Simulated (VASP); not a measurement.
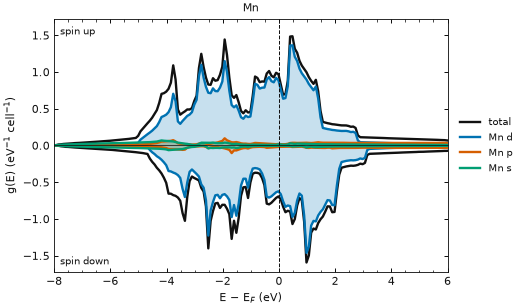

Density of states. Energies are counted from the Fermi level. The partial curves are projected inside the PAW spheres; the rest of the total lies in parts that aren't drawn and between the spheres. Spin-down states are drawn negative.

The VASP input:

POSCAR:
```
Mn
1.0
    2.2876826683      0.0000000000      0.0000000000
    0.0000000000      2.2876826683      0.0000000000
    0.0000000000      0.0000000000      2.2876826683
Mn
1
Direct
    0.0000000000      0.0000000000      0.0000000000
```

INCAR.step1:
```
PREC     = Accurate       # precision mode
ENCUT    = 520            # plane-wave cutoff, eV
EDIFF    = 1E-6           # SCF threshold, eV
ISMEAR   = -1             # smearing method
SIGMA    = 0.05           # smearing width, eV
LREAL    = False          # projectors in reciprocal space
LASPH    = True           # aspherical terms in the spheres
NELM     = 150            # most SCF steps
ALGO     = Normal         # electronic algorithm
ISIF     = 2              # what is computed and relaxed
LWAVE    = False          # write WAVECAR
LCHARG   = True           # write CHGCAR
ISPIN    = 2              # spin polarisation
MAGMOM   = 4              # initial moments
LMAXMIX  = 4              # l up to which the mixer works
GGA      = PE             # functional
NBANDS   = 16             # bands
```

KPOINTS.step1:
```
regular mesh
0
Gamma
  14 14 14
```

INCAR.step2:
```
PREC     = Accurate       # precision mode
ENCUT    = 520            # plane-wave cutoff, eV
EDIFF    = 1E-6           # SCF threshold, eV
ISMEAR   = -5             # smearing method
SIGMA    = 0.05           # smearing width, eV
LREAL    = False          # projectors in reciprocal space
LASPH    = True           # aspherical terms in the spheres
NELM     = 150            # most SCF steps
ALGO     = Normal         # electronic algorithm
ISIF     = 2              # what is computed and relaxed
LWAVE    = False          # write WAVECAR
LCHARG   = False          # write CHGCAR
ISPIN    = 2              # spin polarisation
MAGMOM   = 4              # initial moments
LORBIT   = 10             # projections on sites
LMAXMIX  = 4              # l up to which the mixer works
GGA      = PE             # functional
NEDOS    = 1001           # points of the DOS
ICHARG   = 11             # starting density
```

KPOINTS.step2:
```
regular mesh
0
Gamma
  21 21 21
```

System: simple cubic Mn, space group Pm-3m, 1 atom in the cell.

VASP 6.6.1; PBE, VASP PAW PBE potentials, release 64 (Mn_pv), collinear spin, typed start, no spin-orbit coupling, 14×14×14 k mesh in the self-consistent step, 520 eV cutoff, Fermi-Dirac smearing of 0.05 eV.

**Metal or insulator, and how many states lie at the Fermi level?**

It is a metal. The density of states at the Fermi level is about 1.6 per eV and cell (mean within 0.25 eV).

**How spin-polarised are the states at the Fermi level?**

At the Fermi level spin up gives about 0.85 and spin down about 0.77 states per eV, a polarisation (up − down)/(up + down) of about 0.0.

**What carries the states at the Fermi level?**

By projected weight, the states within 0.3 eV of the Fermi level are Mn d almost alone (inside the spheres).

The density of states was taken on a 21×21×21 mesh with the tetrahedron method. The run ends ferromagnetic, with 0.47 μB a cell. The magnetic state is the one that this start led to; another may lie lower. This isn't the form of Mn at room conditions, which is a 58-atom cubic cell.

Timing: the VASP run behind this needed 65 s on one MPI rank of Intel Xeon Platinum 8259CL (Skylake/Cascade Lake). Launch command: `mpirun -np 1 vasp_std > vasp.out`. The host was shared with other jobs, which can slow a run.
